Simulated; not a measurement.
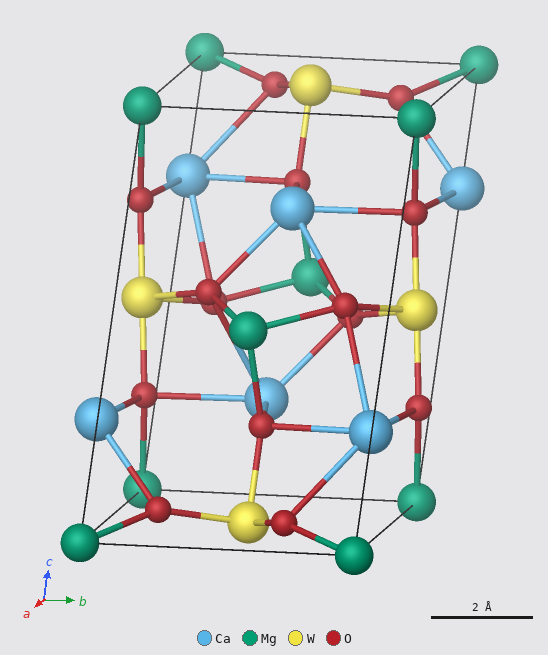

Shown here is a ball-and-stick view of the crystal, taken slightly off an axis. One conventional unit cell is framed, with atoms on its boundary repeated.

Cell constants: a = 5.49 Å, b = 5.62 Å, c = 9.55 Å, α = 90.00°, β = 125.03°, γ = 90.00°.

Contacts drawn as bonds: Ca–O up to 3.00 Å, Mg–O up to 2.65 Å, O–W up to 2.46 Å (cut-off distances).

The composition is Ca2MgWO6.

What space-group symmetry does the structure have?

Answer. P2_1/c (No. 14).

Describe the connectivity.

Answer. The bonds build a three-dimensional framework.

The model was built from a measured structure from the Crystallography Open Database. The cell was then strained or its atoms displaced on purpose. It was the input of a calculation with the program.

The run behind this (20 atoms in its input) took 77 s of wall time on one thread of AMD EPYC 7R43 (Zen 3), with a peak memory of 0.89 GiB. The host was shared, and the program was a development build.
